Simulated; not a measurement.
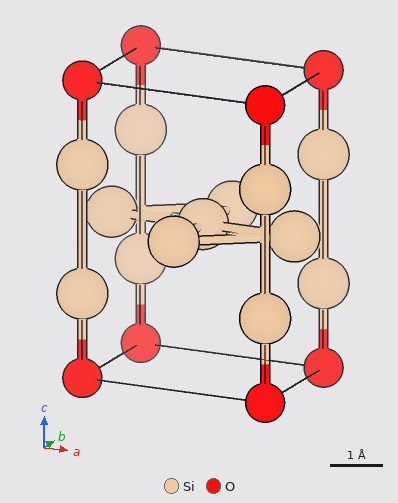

Ball-and-stick drawing of the structure, looking slightly off an axis. Atoms at the boundary of the conventional unit cell (the box) are drawn once for each face, edge or corner they touch.

Si5O, space group P6/mmm (No. 191), a = 4.88 Å, b = 4.88 Å, c = 5.82 Å, α = 90.00°, β = 90.00°, γ = 120.00°.

Method used: unnamed code, DFT PBE, scalar-relativistic, plane waves, PAW. It ran with an energy cutoff of 420 eV, a 12×12×6 mesh of k-points, Gaussian smearing of 0.1 eV, no spin polarisation.

> Predict the gap.

No gap: in this calculation bands cross the Fermi level.

> What pressure does the calculation give for this cell?

The computed pressure is 0.0 GPa, close to zero.

Provenance: a random cell made by a generator, so it need not be a real form of the compound. Earlier steps of the study, as a rule a relaxation of our own, may have changed the cell and positions, so they can lie some per cent off the listed ones. It was the input of a calculation with the program.

Time and hardware: the PBE single point behind this (6 atoms in its input) took 3.2 min (wall time) on one thread of Intel Xeon at 2.5 GHz (Skylake/Cascade Lake), with a peak memory of 0.56 GiB. The host was shared, and the program was a development build.
